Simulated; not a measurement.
System: Re, space group Im-3m (No. 229).

Structure:
```
CELL_PARAMETERS angstrom
-1.54260 1.54260 1.54260
1.54260 -1.54260 1.54260
1.54260 1.54260 -1.54260
ATOMIC_POSITIONS crystal
Re 0.00000 0.00000 0.00000
```

One of the inputs:
```
crystal:
  lattice:
    - [-1.5217551305, 1.5217551305, 1.5217551305]
    - [1.5217551305, -1.5217551305, 1.5217551305]
    - [1.5217551305, 1.5217551305, -1.5217551305]
  atoms:
    - { symbol: Re, position: [0.0, 0.0, 0.0] }
hamiltonian:
  xc: pbesol
  pseudopotentials:
    kind: paw
    paw:
      Re: "pseudopotentials/Re.paw"
basis:
  ecutwfc: 420
  fft_grid_basis: typed
kpoints:
  mp_grid: { grid: [16, 16, 16], shift: [0, 0, 0] }
magnetization:
  spin_polarized: false
scf:
  occupations: { method: fermi_dirac, width: 0.1 }
  lower_state_search: "off"
output:
  stress: true
  write_density: true
  write_potential: true
  elf: true
  volumetric_format: npy
```

Computed with an electronic-structure code: plane-wave DFT, scalar-relativistic PAW made under PBE with cores redone for the functional, no dispersion; the given relaxed cell is scaled uniformly, energy at zero smearing counts from the unscaled cell, pressure at the given Fermi-Dirac smearing is positive in compression. Level: PBEsol, no spin polarisation.

- wave cutoff: 420 eV
- smearing width: 0.1 eV
- k mesh: 16×16×16

V(given) is 14.68 Å³/atom.

What does the calculation give for the energy change per atom against V/V(given)? The V/V(given) takes the values 0.88, 0.92, 0.96, 1.00, 1.04, 1.08, 1.12.

A third-order Birch–Murnaghan fit gives V0 = 14.69 Å³/atom, B0 = 381 GPa and B′ = 4.5. The energy change per atom is 319 meV at V/V(given) 0.88 and 204 meV at 1.12; the lowest computed point is at V/V(given) 1.00 (0 meV).

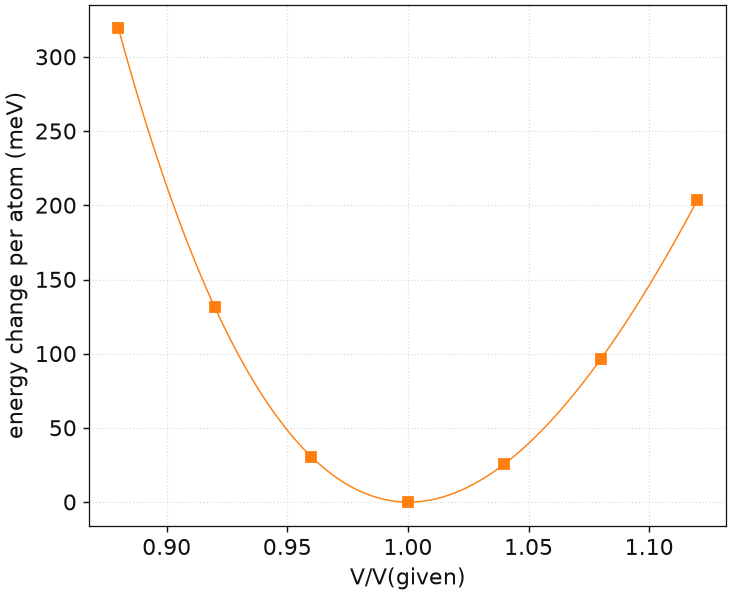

Time and hardware: 7 timed runs behind this (PBEsol equation of state) took 1.3 to 1.6 s of wall time each (median 1.5 s), on 2 threads (processor not recorded). The program was a development build.
